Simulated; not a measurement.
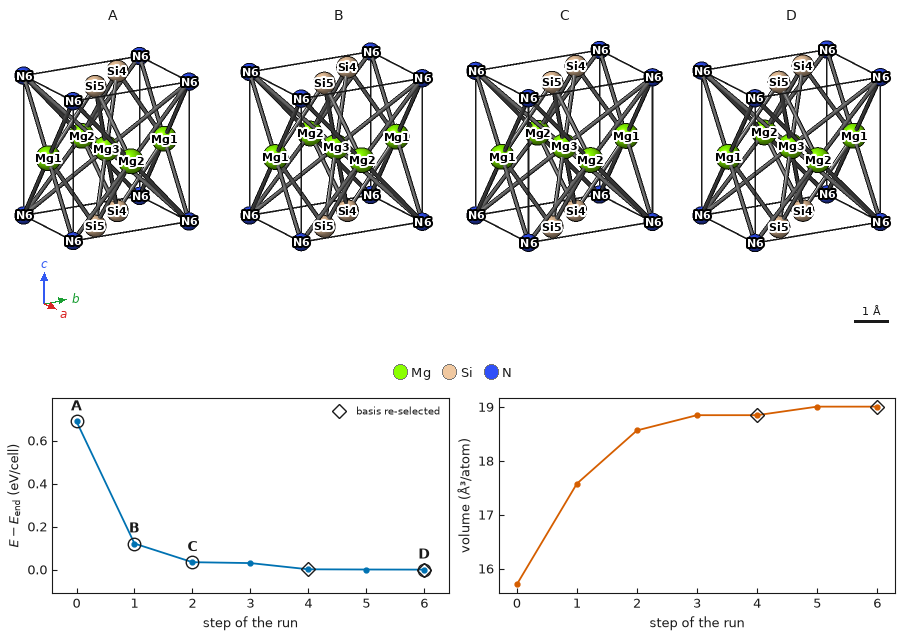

Frames of a relaxation of crystalline Mg₃Si₂N (a generated structure, set up in P6/mmm) (coarse preliminary run), marked on the history of the run. A ball-and-stick model of the cell of the calculation, seen slightly off an axis.

Computed with an electronic-structure code, DFT PBE, scalar-relativistic, plane waves, PAW.

Input file:
```yaml
crystal:
  lattice:
    - [5.07356075, 0.0, 0.0]
    - [-2.53678037, 4.39383249, 0.0]
    - [0.0, 0.0, 4.22779641]
  atoms:
    - { symbol: Mg, position: [0.5, 0.0, 0.5] }
    - { symbol: Mg, position: [0.0, 0.5, 0.5] }
    - { symbol: Mg, position: [0.5, 0.5, 0.5] }
    - { symbol: Si, position: [0.33333333, 0.66666667, 0.0] }
    - { symbol: Si, position: [0.66666667, 0.33333333, 0.0] }
    - { symbol: "N", position: [0.0, 0.0, 0.0] }
basis:
  ecutwfc: 420
kpoints:
  mp_grid: { grid: [6, 6, 4] }
hamiltonian:
  xc: pbe
scf:
  occupations: { method: gaussian, width: 0.1 }
  lower_state_search: "off"
output:
  forces: true
  stress: true
  eigenvalues: true
relax:
  adjacent_minimum: "off"
  f_tol: 0.04
  max_steps: 70
  cell: { stress_tol: 0.4 }
```

Launched with:
```bash
dft run input.yaml --threads 1 --pin off --max-ram 2560MiB --backend cpu --events-out ev --progress --plain --runs-dir out
```

What happens along the run?

Over 4 accepted moves (6 points after the start) the energy falls by 0.689 eV per cell of the calculation. All forces vanish by symmetry, so only the cell relaxes. The pressure goes from 13.16 to 0.04 GPa. The SCF was repeated twice at an unchanged geometry on a basis and grid sized afresh for the cell, which shifted the energy by 28.9 meV per cell of the calculation at most. No atom moves by more than 0.005 Å relative to the cell. Cell: a = b 5.074 → 5.483 Å (+8.1 %), c 4.228 → 4.379 Å (+3.6 %). Volume +21.0 %. Among the contacts that change: Mg1–N6 3.302 → 3.509 Å, Mg1–Mg2 2.537 → 2.742 Å, Mg1–Si4 2.572 → 2.702 Å. Among the angles between lasting bonds that change: Si4–Mg1–Si4 110.6° → 108.3°, Mg1–Si4–Mg1 110.6° → 108.3°, Si4–Mg1–Si5 69.4° → 71.7°. The space group stays P6/mmm (No. 191). The run took 55 s on 1 thread of Intel(R) Xeon(R) Processor @ 2.50GHz (Skylake/Cascade Lake), on a shared host, peak memory 0.41 GiB. Energy changes below include the shifts from bases selected anew. From step 0 to 1: volume +11.9 %, energy −0.568 eV per cell of the calculation. From step 1 to 2: volume +5.6 %, energy −86.8 meV per cell of the calculation. From step 2 to 6: volume +2.4 %, energy −34.6 meV per cell of the calculation.

Limits of the set-up: the k-point mesh may be coarse for a cell with partly filled bands.
